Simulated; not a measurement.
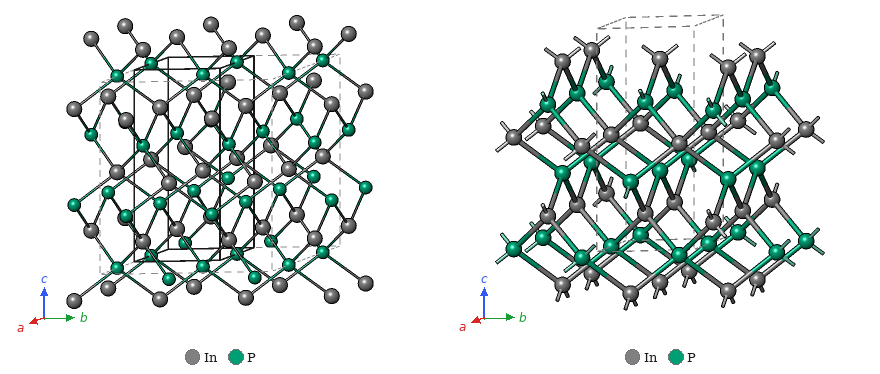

Left: the structure. Right: its underlying net. Nodes are coloured by element. Edges to nodes outside the piece are drawn as stubs.

The compound is InP (space group P6_222, No. 180), taken as coordinates from a relaxation with the program, DFT PBE, scalar-relativistic, plane waves, PAW; the starting structure was generated, so it need not be a known form of this composition.

Bonds are taken as In–P below 2.9 Å; no other contact counts. Atoms with one bond or none are removed and atoms with two bonds are replaced by edges, until no such atom is left.

The result is a uninodal 4-connected, three-periodic net: In and P are 4-connected nodes. It is the qtz net, known from quartz. It is a single net, without interpenetration.

```json
{"node": "In and P", "links": "4", "point symbol": "6⁴·8²", "coordination sequence": "4 12 30 52 80 116 156 204"}
```

The PBE cell relaxation behind this (6 atoms in its input) took 3.4 min of wall time on one thread of Intel Xeon at 2.5 GHz (Skylake/Cascade Lake), with a peak memory of 0.52 GiB. The host was shared, so the time is rough. The program was a development build.
